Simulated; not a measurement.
## A homologous series of junctions, from 1,4-phenylene with direct metal-carbon ends, between Au (111) faces with adatoms

Aim: the decay constant of the conductance with molecular length.

Program: an electronic-structure code. Level of theory: DFT PBE, plane waves, PAW; relaxation of a junction, electrodes held but for their tips, in the first sound run; inputs show where later runs differ. Results are calculated unless marked as measured.

### Step 1. Starting point

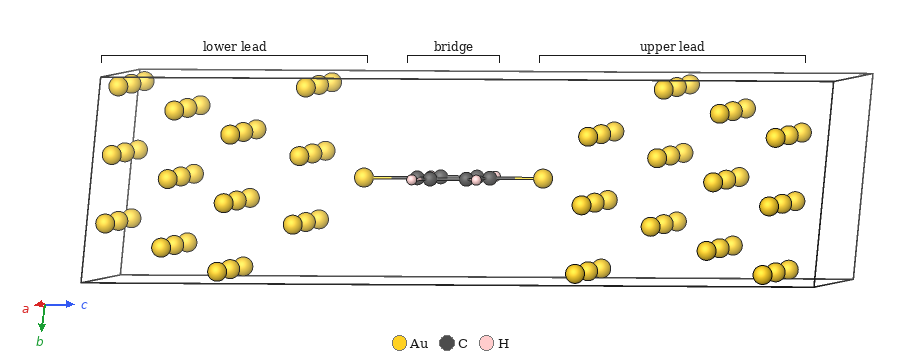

Start, viewed from the side, with the c axis across the page; gold yellow, carbon dark grey, hydrogen pink.

The cell holds 84 atoms: 74 Au, 6 C and 4 H. Cell: a = 8.825 Å, b = 8.825 Å, c = 28.161 Å, α = 90.0°, β = 90.0°, γ = 60.0°. Electrodes: Au (111) 3x3 face with an adatom; the apex atoms were set 6.881 Å apart; the free molecule is c1ccccc1. Regions: lower lead, 37 atoms (37 Au); bridge, 10 atoms (6 C and 4 H); upper lead, 37 atoms (37 Au). The structure is stacked along c, and the current runs across the ab planes.

### Step 2. Relaxation of the scattering region, 84 atoms, units 1

The bridge and the electrodes' tips relax, while 72 atoms stay at the lead's spacing, so that the ends still repeat as a lead.

input.yaml reads:

```yaml
crystal:
  lattice:
    - [8.8246926292, 0.0, 0.0]
    - [4.4123463146, 7.6424079975, 0.0]
    - [0.0, 0.0, 28.1609966707]
  atoms:
    - { symbol: Au, position: [0.722222222, 0.722222222, 0.0] }
    - { symbol: Au, position: [0.722222222, 0.055555556, 0.0] }
    - { symbol: Au, position: [0.722222222, 0.388888889, 0.0] }
    - { symbol: Au, position: [0.055555556, 0.722222222, 0.0] }
    - { symbol: Au, position: [0.055555556, 0.055555556, 0.0] }
    - { symbol: Au, position: [0.055555556, 0.388888889, 0.0] }
    - { symbol: Au, position: [0.388888889, 0.722222222, 0.0] }
    - { symbol: Au, position: [0.388888889, 0.055555556, 0.0] }
    - { symbol: Au, position: [0.388888889, 0.388888889, 0.0] }
    - { symbol: Au, position: [0.833333333, 0.833333333, 0.085287362] }
    - { symbol: Au, position: [0.833333333, 0.166666667, 0.085287362] }
    - { symbol: Au, position: [0.833333333, 0.5, 0.085287362] }
    - { symbol: Au, position: [0.166666667, 0.833333333, 0.085287362] }
    - { symbol: Au, position: [0.166666667, 0.166666667, 0.085287362] }
    - { symbol: Au, position: [0.166666667, 0.5, 0.085287362] }
    - { symbol: Au, position: [0.5, 0.833333333, 0.085287362] }
    - { symbol: Au, position: [0.5, 0.166666667, 0.085287362] }
    - { symbol: Au, position: [0.5, 0.5, 0.085287362] }
    - { symbol: Au, position: [0.944444444, 0.944444444, 0.170574724] }
    - { symbol: Au, position: [0.944444444, 0.277777778, 0.170574724] }
    - { symbol: Au, position: [0.944444444, 0.611111111, 0.170574724] }
    - { symbol: Au, position: [0.277777778, 0.944444444, 0.170574724] }
    - { symbol: Au, position: [0.277777778, 0.277777778, 0.170574724] }
    - { symbol: Au, position: [0.277777778, 0.611111111, 0.170574724] }
    - { symbol: Au, position: [0.611111111, 0.944444444, 0.170574724] }
    - { symbol: Au, position: [0.611111111, 0.277777778, 0.170574724] }
    - { symbol: Au, position: [0.611111111, 0.611111111, 0.170574724] }
    - { symbol: Au, position: [0.055555556, 0.055555556, 0.255862086] }
    - { symbol: Au, position: [0.055555556, 0.388888889, 0.255862086] }
    - { symbol: Au, position: [0.055555556, 0.722222222, 0.255862086] }
    - { symbol: Au, position: [0.388888889, 0.055555556, 0.255862086] }
    - { symbol: Au, position: [0.388888889, 0.388888889, 0.255862086] }
    - { symbol: Au, position: [0.388888889, 0.722222222, 0.255862086] }
    - { symbol: Au, position: [0.722222222, 0.055555556, 0.255862086] }
    - { symbol: Au, position: [0.722222222, 0.388888889, 0.255862086] }
    - { symbol: Au, position: [0.722222222, 0.722222222, 0.255862086] }
    - { symbol: Au, position: [0.5, 0.5, 0.335179333] }
    - { symbol: C, position: [0.499999779, 0.500000321, 0.40782591] }
    - { symbol: C, position: [0.363116258, 0.500000402, 0.432591111] }
    - { symbol: C, position: [0.363116237, 0.500000601, 0.482121529] }
    - { symbol: C, position: [0.499999769, 0.500000518, 0.506886728] }
    - { symbol: C, position: [0.636883158, 0.500000637, 0.482121502] }
    - { symbol: C, position: [0.63688316, 0.500000506, 0.432591103] }
    - { symbol: H, position: [0.25646838, 0.500000098, 0.413296161] }
    - { symbol: H, position: [0.25646823, 0.500000534, 0.501416463] }
    - { symbol: H, position: [0.743531401, 0.500000375, 0.501416388] }
    - { symbol: H, position: [0.743531352, 0.50000018, 0.413296175] }
    - { symbol: Au, position: [0.5, 0.5, 0.579533305] }
    - { symbol: Au, position: [0.277777778, 0.277777778, 0.658850552] }
    - { symbol: Au, position: [0.277777778, 0.611111111, 0.658850552] }
    - { symbol: Au, position: [0.277777778, 0.944444444, 0.658850552] }
    - { symbol: Au, position: [0.611111111, 0.277777778, 0.658850552] }
    - { symbol: Au, position: [0.611111111, 0.611111111, 0.658850552] }
    - { symbol: Au, position: [0.611111111, 0.944444444, 0.658850552] }
    - { symbol: Au, position: [0.944444444, 0.277777778, 0.658850552] }
    - { symbol: Au, position: [0.944444444, 0.611111111, 0.658850552] }
    - { symbol: Au, position: [0.944444444, 0.944444444, 0.658850552] }
    - { symbol: Au, position: [0.388888889, 0.388888889, 0.744137914] }
    - { symbol: Au, position: [0.388888889, 0.722222222, 0.744137914] }
    - { symbol: Au, position: [0.388888889, 0.055555556, 0.744137914] }
    - { symbol: Au, position: [0.722222222, 0.388888889, 0.744137914] }
    - { symbol: Au, position: [0.722222222, 0.722222222, 0.744137914] }
    - { symbol: Au, position: [0.722222222, 0.055555556, 0.744137914] }
    - { symbol: Au, position: [0.055555556, 0.388888889, 0.744137914] }
    - { symbol: Au, position: [0.055555556, 0.722222222, 0.744137914] }
    - { symbol: Au, position: [0.055555556, 0.055555556, 0.744137914] }
    - { symbol: Au, position: [0.5, 0.5, 0.829425276] }
    - { symbol: Au, position: [0.5, 0.833333333, 0.829425276] }
    - { symbol: Au, position: [0.5, 0.166666667, 0.829425276] }
    - { symbol: Au, position: [0.833333333, 0.5, 0.829425276] }
    - { symbol: Au, position: [0.833333333, 0.833333333, 0.829425276] }
    - { symbol: Au, position: [0.833333333, 0.166666667, 0.829425276] }
    - { symbol: Au, position: [0.166666667, 0.5, 0.829425276] }
    - { symbol: Au, position: [0.166666667, 0.833333333, 0.829425276] }
    - { symbol: Au, position: [0.166666667, 0.166666667, 0.829425276] }
    - { symbol: Au, position: [0.611111111, 0.611111111, 0.914712638] }
    - { symbol: Au, position: [0.611111111, 0.944444444, 0.914712638] }
    - { symbol: Au, position: [0.611111111, 0.277777778, 0.914712638] }
    - { symbol: Au, position: [0.944444444, 0.611111111, 0.914712638] }
    - { symbol: Au, position: [0.944444444, 0.944444444, 0.914712638] }
    - { symbol: Au, position: [0.944444444, 0.277777778, 0.914712638] }
    - { symbol: Au, position: [0.277777778, 0.611111111, 0.914712638] }
    - { symbol: Au, position: [0.277777778, 0.944444444, 0.914712638] }
    - { symbol: Au, position: [0.277777778, 0.277777778, 0.914712638] }
kpoints:
  mp_grid: { grid: [2, 2, 1] }
scf:
  occupations: { method: fermi_dirac, width: 0.1 }
hamiltonian:
  xc: pbe
relax:
  constraints:
    - { sites: [0, 1, 2, 3, 4, 5, 6, 7, 8, 9, 10, 11, 12, 13, 14, 15, 16, 17, 18, 19, 20, 21, 22, 23, 24, 25, 26, 27, 28, 29, 30, 31, 32, 33, 34, 35, 48, 49, 50, 51, 52, 53, 54, 55, 56, 57, 58, 59, 60, 61, 62, 63, 64, 65, 66, 67, 68, 69, 70, 71, 72, 73, 74, 75, 76, 77, 78, 79, 80, 81, 82, 83] }
  f_tol: 0.05
  max_steps: 35
```

Started as:

```console
> dft run input.yaml --threads 16 --pin off --max-ram 61440MiB --backend cuda --events-out ev --progress --plain --runs-dir out --max-vram 78GiB
```

Numbers of over 12 decimals in the logs are rounded to 6 here.

Output:

```text
Warning: the atoms were moved onto the symmetric positions of the space group found under crystal.symmetry.tolerance 1.0e-5 (fractional; no operation is sought that the atoms, as they stand in a round, miss by more than twice it, and no atom is moved by as much as it), and the run uses the moved positions. Before a round's move an operation carried an atom to 8.04e-6 Å from where it should land, the largest such dist [...]
[...]
SCF 1 converged in 7 iterations: F = -974609.191782 eV  dr2 = 5.67e-6
[...]
relax step   1: F+E_penalty+E_count = -974609.19178164 eV  Δ(F+E_penalty+E_count) = +0.000e0 eV  max|allowed force component| = 4.153e-1 eV/Å  Δτ_max = 0.0000 Å  (7 SCF iters, dr2 threshold 6.25e-5 eV, accepted)
[...]
SCF 2 converged in 5 iterations: F = -974609.203844 eV  dr2 = 6.50e-7
relax step   2: F+E_penalty+E_count = -974609.20384386 eV  Δ(F+E_penalty+E_count) = -1.206e-2 eV  max|allowed force component| = 1.662e-1 eV/Å  Δτ_max = 0.0143 Å  (5 SCF iters, dr2 threshold 1.08e-5 eV, accepted)
[...]
SCF 3 converged in 6 iterations: F = -974609.207156 eV  dr2 = 2.01e-8
relax step   3: F+E_penalty+E_count = -974609.20715562 eV  Δ(F+E_penalty+E_count) = -3.312e-3 eV  max|allowed force component| = 1.913e-2 eV/Å  Δτ_max = 0.0128 Å  (6 SCF iters, accepted)
SCF converged after 6 iterations
[...]
- { symbol: Au, position: [0.611111, 0.277777778, 0.170575] }
    - { symbol: Au, position: [0.611111111, 0.611111111, 0.170575] }
    - { symbol: Au, position: [0.055556, 0.055556, 0.255862] }
    - { symbol: Au, position: [0.055556, 0.388889, 0.255862] }
    - { symbol: Au, position: [0.055556, 0.722222, 0.255862] }
    - { symbol: Au, position: [0.388889, 0.055556, 0.255862] }
    - { symbol: Au, position: [0.388889, 0.388889, 0.255862] }
    - { symbol: Au, position: [0.388889, 0.722222, 0.255862] }
    - { symbol: Au, position: [0.722222, 0.055556, 0.255862] }
    - { symbol: Au, position: [0.722222, 0.388889, 0.255862] }
    - { symbol: Au, position: [0.722222, 0.722222, 0.255862] }
    - { symbol: Au, position: [0.498762, 0.502475, 0.335099] }
    - { symbol: C, position: [0.499832, 0.500336, 0.407292] }
    - { symbol: C, position: [0.362995, 0.500195, 0.432448] }
    - { symbol: C, position: [0.363190, 0.499805, 0.482264] }
    - { symbol: C, position: [0.500168, 0.499664, 0.507420] }
    - { symbol: C, position: [0.637005, 0.499805, 0.482264] }
    - { symbol: C, position: [0.636810, 0.500195, 0.432448] }
    - { symbol: H, position: [0.254372, 0.500404, 0.413891] }
    - { symbol: H, position: [0.254776, 0.499596, 0.500822] }
    - { symbol: H, position: [0.745628, 0.499596, 0.500822] }
    - { symbol: H, position: [0.745224, 0.500404, 0.413891] }
    - { symbol: Au, position: [0.501238, 0.497525, 0.579614] }
    - { symbol: Au, position: [0.277778, 0.277777778, 0.658851] }
    - { symbol: Au, position: [0.277778, 0.611111111, 0.658851] }
    - { symbol: Au, position: [0.277778, 0.944444, 0.658851] }
    - { symbol: Au, position: [0.611111, 0.277777778, 0.658851] }
    - { symbol: Au, position: [0.611111111, 0.611111111, 0.658851] }
    - { symbol: Au, position: [0.611111, 0.944444, 0.658851] }
    - { symbol: Au, position: [0.944444, 0.277777778, 0.658851] }
    - { symbol: Au, position: [0.944444, 0.611111111, 0.658851] }
    - { symbol: Au, position: [0.944444, 0.944444, 0.658851] }
    - { symbol: Au, position: [0.388889, 0.388889, 0.744138] }
    - { symbol: Au, position: [0.388889, 0.722222, 0.744138] }
    - { symbol: Au, position: [0.388889, 0.055556, 0.744138] }
    - { symbol: Au, position: [0.722222, 0.388889, 0.744138] }
    - { symbol: Au, position: [0.722222, 0.722222, 0.744138] }
    - { symbol: Au, position: [0.722222, 0.055556, 0.744138] }
    - { symbol: Au, position: [0.055556, 0.388889, 0.744138] }
    - { symbol: Au, position: [0.055556, 0.722222, 0.744138] }
    - { symbol: Au, position: [0.055556, 0.055556, 0.744138] }
    - { symbol: Au, position: [0.500000, 0.500000, 0.829425] }
    - { symbol: Au, position: [0.500000, 0.833333, 0.829425] }
    - { symbol: Au, position: [0.5, 0.166667, 0.829425] }
    - { symbol: Au, position: [0.833333, 0.500000, 0.829425] }
    - { symbol: Au, position: [0.8333333335, 0.833333, 0.829425] }
    - { symbol: Au, position: [0.833333, 0.166667, 0.829425] }
    - { symbol: Au, position: [0.166667, 0.500000, 0.829425] }
    - { symbol: Au, position: [0.166667, 0.833333, 0.829425] }
    - { symbol: Au, position: [0.166667, 0.166667, 0.829425] }
    - { symbol: Au, position: [0.611111111, 0.611111111, 0.914713] }
    - { symbol: Au, position: [0.611111, 0.944444, 0.914713] }
    - { symbol: Au, position: [0.611111, 0.277777778, 0.914713] }
    - { symbol: Au, position: [0.944444, 0.611111111, 0.914713] }
    - { symbol: Au, position: [0.944444, 0.944444, 0.914713] }
    - { symbol: Au, position: [0.944444, 0.277777778, 0.914713] }
    - { symbol: Au, position: [0.277778, 0.611111111, 0.914713] }
    - { symbol: Au, position: [0.277778, 0.944444, 0.914713] }
    - { symbol: Au, position: [0.277778, 0.277777778, 0.914713] }
```

It took 4.4 s on 1 × NVIDIA GB200 with 16 threads of Arm Neoverse V2, shared host; peak memory 1.7 GiB.

Relaxation path:

| step | energy less that of the first step (eV) | largest force component (eV/Å) |
| --- | --- | --- |
| 1 | 0.0000 | 0.4153 |
| 2 | -0.0121 | 0.1662 |
| 3 | -0.0154 | 0.0191 |

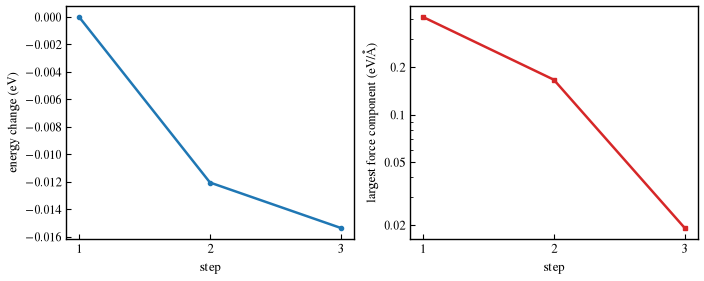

Energy and largest force along the relaxation.

The atoms that moved most (Å):

| atom | dx | dy | dz | length |
| --- | --- | --- | --- | --- |
| H45 | -0.017 | -0.003 | -0.017 | 0.024 |
| H47 | 0.017 | 0.003 | 0.017 | 0.024 |
| H44 | -0.017 | 0.003 | 0.017 | 0.024 |
| H46 | 0.017 | -0.003 | -0.017 | 0.024 |
| Au37 | 0.000 | 0.019 | -0.002 | 0.019 |
| Au48 | 0.000 | -0.019 | 0.002 | 0.019 |
| C41 | 0.000 | -0.003 | 0.015 | 0.015 |
| C38 | 0.000 | 0.003 | -0.015 | 0.015 |

This step gave:

| Item | Value |
| --- | --- |
| energy at zero smearing | -974608.5693 eV |

The largest force component on a free atom ends at 0.019 eV/Å, under the limit of 0.05. The apex atoms end 6.89 Å apart, and their nearest bridge atoms lie at 2.03 Å (Au–C) and 2.03 Å (Au–C).

(Continued in part 2 of 4.)

[Logs are printed without paths, hosts, clocks, repeated set-up lines and the standing remarks that a program may print on its own settings, such as how far it seeks lower states.]

[Hosts, paths, dates, database ids (printed as entryN), source tags and the programs' standing remarks are cut or masked in the printed files.]
